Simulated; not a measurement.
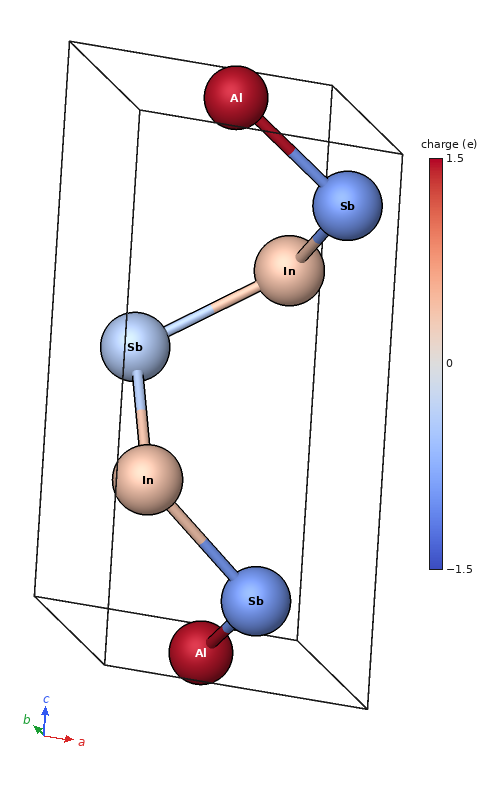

Ball-and-stick drawing of the structure, looking slightly off an axis. The frame is the cell (the run's own, in a reduced setting); atoms at its boundary are shown with their periodic copies. The atoms of this AlIn$_{2}$Sb$_{3}$ cell are coloured by their Bader charge.

The numbers come from DFT LDA, scalar-relativistic, plane waves, PAW, using a 420 eV plane-wave basis, k-points about 0.16 Å⁻¹ apart, Gaussian smearing of 0.1 eV, no spin polarisation.

> Who donates electrons here and who accepts them?

Most positive: Al; most negative: Sb. Charges: about Al +1.5 e; In +0.4 e; Sb -0.9 to -0.4 e.

The initial geometry was a structure type filled with these elements by a generator (whether the compound takes this form wasn't checked). Earlier steps of the study, as a rule a relaxation of our own, may have changed the cell and positions, so they can lie some per cent off the listed ones. It went into a calculation with the program.

Cost: the LDA single point behind this (6 atoms in its input) needed 17 min of wall time on one thread of Intel Xeon at 2.5 GHz (Skylake/Cascade Lake), with a peak memory of 2 GiB. The host was shared with other jobs. The program was a development build.
